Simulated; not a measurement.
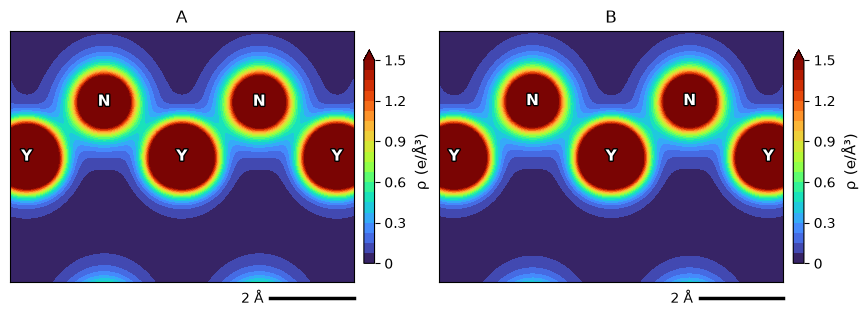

YN. The valence charge density (pseudo) of two cells that differ in size, on the (101̄) plane of each (indices in the axes of the calculation cell), at one length scale and on one colour scale; one has 18.3 and the other 19.0 Å³ an atom.

Space group F-43m; started from the zincblende prototype, which need not be the ambient phase.

Method: DFT r2SCAN, scalar-relativistic, plane waves, PAW.

Core electrons are frozen (PAW), and the valence fields are smoothed inside the atomic spheres.

The larger cell:

```
CELL_PARAMETERS angstrom
0.00000 2.66835 2.66835
2.66835 0.00000 2.66835
2.66835 2.66835 0.00000
ATOMIC_POSITIONS crystal
Y 0.00000 0.00000 0.00000
N 0.25000 0.25000 0.25000
```

The smaller cell: a = 3.725 Å, b = 3.725 Å, c = 3.725 Å, α = 60.00°, β = 60.00°, γ = 60.00°.

**Which panel shows the smaller cell, and what does the compression change?**

Panel A is the smaller cell, by 4 % in volume. From the larger cell to the smaller, the shortest Y–N contact goes from 2.31 to 2.28 Å, and the density at its midpoint from 0.44 to 0.47 e/Å³; the pressure goes from −4.3 to 0.0 GPa; the Kohn–Sham gap goes from 2.4 eV to 2.5 eV.

Run times: of two timed runs behind this (r2SCAN single point; inputs of 2 atoms), the shorter took 1.1 s of wall time and the longer 8.2 s, on 2 threads of Intel Xeon 6975P-C (Granite Rapids). Launch command: `dft run input.yaml --threads 2 --pin off --max-ram 2662MiB --backend cpu --events-out ev --progress --plain --runs-dir out`. The hosts were shared with other jobs. The program was a development build.
